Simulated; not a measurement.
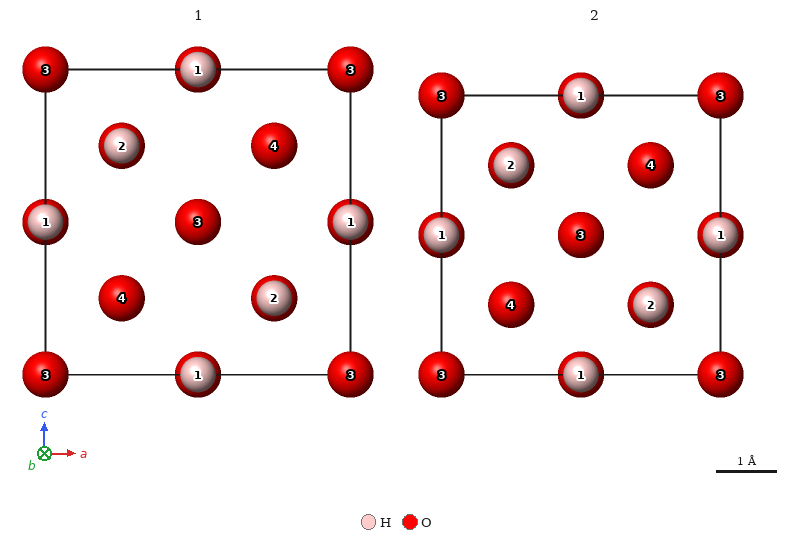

Two geometries of crystalline HO (built on the NaTl (B32)_227 type) (coarse preliminary run), drawn at one scale. One is the start of a relaxation, the other its converged end. The picture is a ball-and-stick view of the conventional cell (4 times the calculation's cell), seen along the b axis. Lengths and directions refer to the drawn axes.

Theory: DFT PBE, scalar-relativistic, plane waves, PAW. Settings: plane-wave cutoff 420 eV; k-point mesh 6 × 6 × 6; occupations gaussian; smearing width 0.1 eV; collinear spin; cell and atoms relaxed; force threshold 0.04 eV/Å; at most 70 steps.

Which of the two is the end point?

Answer. Structure 2 is the relaxed one. Case: NaTl (B32) type (Fd-3m, No. 227). The energy falls by 0.467 eV per cell of the calculation in 4 accepted moves (6 points after the start). All forces vanish by symmetry, so only the cell relaxes. The pressure goes from −14.31 to −0.07 GPa. The SCF was repeated twice at an unchanged geometry on a basis and grid sized afresh for the cell, which shifted the energy by 13.6 meV per cell of the calculation at most. The atoms keep their places relative to the cell (all moves are under 0.005 Å). The volume changes by −23.4 %, with a = b = c 5.153 → 4.714 Å (−8.5 %). The space group stays Fd-3m (No. 227). The run took 7 s on 1 thread of Arm Neoverse V2 (shared host), peak memory 0.25 GiB.
